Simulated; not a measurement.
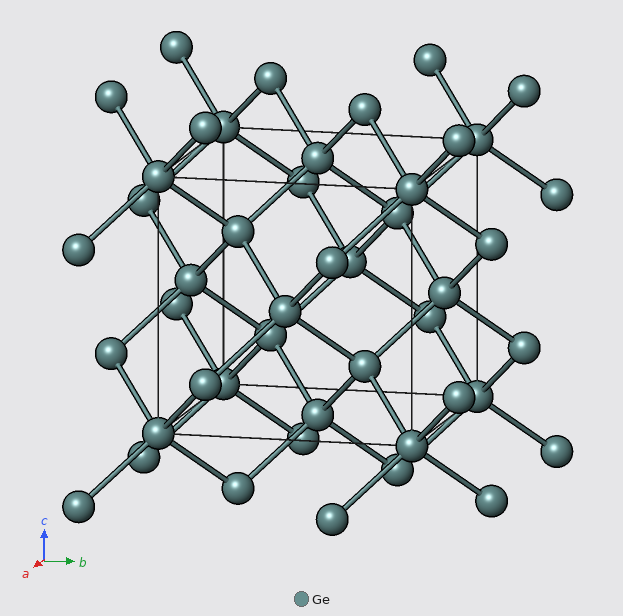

Drawn in the ball-and-stick manner and seen slightly off an axis. Thin lines show the conventional unit cell, with boundary atoms drawn in all their periodic places. Atoms just outside the outline that bond to atoms inside are added.

Ge, diamond, space group Fd-3m (No. 227), a = 5.589 Å, b = 5.589 Å, c = 5.589 Å, α = 90.00°, β = 90.00°, γ = 90.00°. Origin of the cell: a structure type filled with this element by a generator (whether the element takes this form wasn't checked). The cell was then strained or its atoms displaced on purpose. The program was used for an electronic-structure calculation on it.

This one geometry was computed with an electronic-structure code (DFT, plane waves, PAW) at three levels of theory: PBE, r2SCAN and HSE06. It was relaxed with r2SCAN and then strained.

> Which level gives the highest pressure at this volume, and what does that say about its equilibrium volume?

Highest: PBE (6.6 GPa), which points to the largest equilibrium volume. Lowest, with the smallest volume: r2SCAN (3.6 GPa). Levels within 0.5 GPa of each other can't be told apart.

> How does the band gap change with the level of theory?

PBE: a gap of 0.30 eV, indirect; r2SCAN: a gap of 0.59 eV, indirect; HSE06: a gap of 0.94 eV, indirect.

> Collect the results in a table.

| level | cutoff (eV) | k-mesh of the run's cell | gap (eV) | pressure (GPa) |
| --- | --- | --- | --- | --- |
| PBE | 420 | 8×8×8 | 0.30 | 6.6 |
| r2SCAN | 500 | 8×8×8 | 0.59 | 3.6 |
| HSE06 | 420 | 6×6×6 | 0.94 | 4.1 |

Gaps are taken on the k-mesh, the band path or extra points of each run.

Wall-clock times with 2 atoms in the input: PBE single point, 2 s; r2SCAN single point, 3.6 s; HSE06 single point, 2.3 min. They ran on 4 threads of Intel Xeon at 2.5 GHz (Skylake/Cascade Lake). Launch command: `dft run input.yaml --threads 4 --pin off --max-ram 4608MiB --backend cpu --events-out ev --progress --plain --runs-dir out`. This isn't a like-for-like benchmark. The hosts were shared, and the program was a development build.
